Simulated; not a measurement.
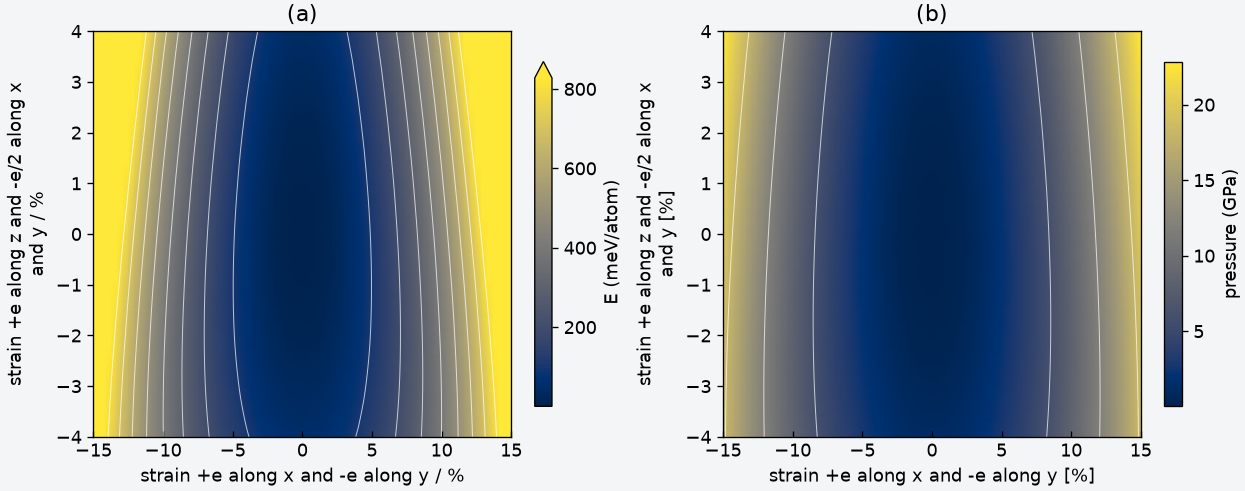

ThSb (Fm-3m, No. 225; 2 atoms in the cell). The energy is mapped over two homogeneous strains (x, y and z along the cube axes). First axis: strain +e along x and -e along y. Second axis: strain +e along z and -e/2 along x and y. Nothing is relaxed (symmetry fixes all fractional coordinates). The grid has 9 × 9 points; 45 points were computed and 36 follow by symmetry. Points are written as (first, second). All energies are given in meV/atom relative to the lowest grid point. All numbers below come from an electronic-structure code, DFT PBEsol, scalar-relativistic, plane waves, PAW. Settings: cutoff 420 eV, k-mesh 12×12×12, gaussian smearing 0.15 eV, no spin polarisation.

Panel (a) is the energy and panel (b) the computed pressure on the same grid.

Drawn: a smooth colour map with a few white contour lines, one colour for all values above the top of the scale. Between grid points the surface is interpolated.

Question: How does the pressure vary over the map, and what is it at the lowest grid point?

Answer: It runs from 0.0 GPa at (0.00 %, 0 %) to 22.8 GPa at (−15.00 %, 4 %). At the lowest grid point, (0.00 %, 0 %), it is 0.0 GPa.

Run time: the run behind this (2 atoms in its input) took 6 min on 2 threads of Arm Neoverse V1. The command was `dft run input.yaml --threads 2 --pin off --max-ram 5120MiB --backend cpu --events-out ev --progress --plain --runs-dir out`. The host was shared with other jobs. The program was a development build.
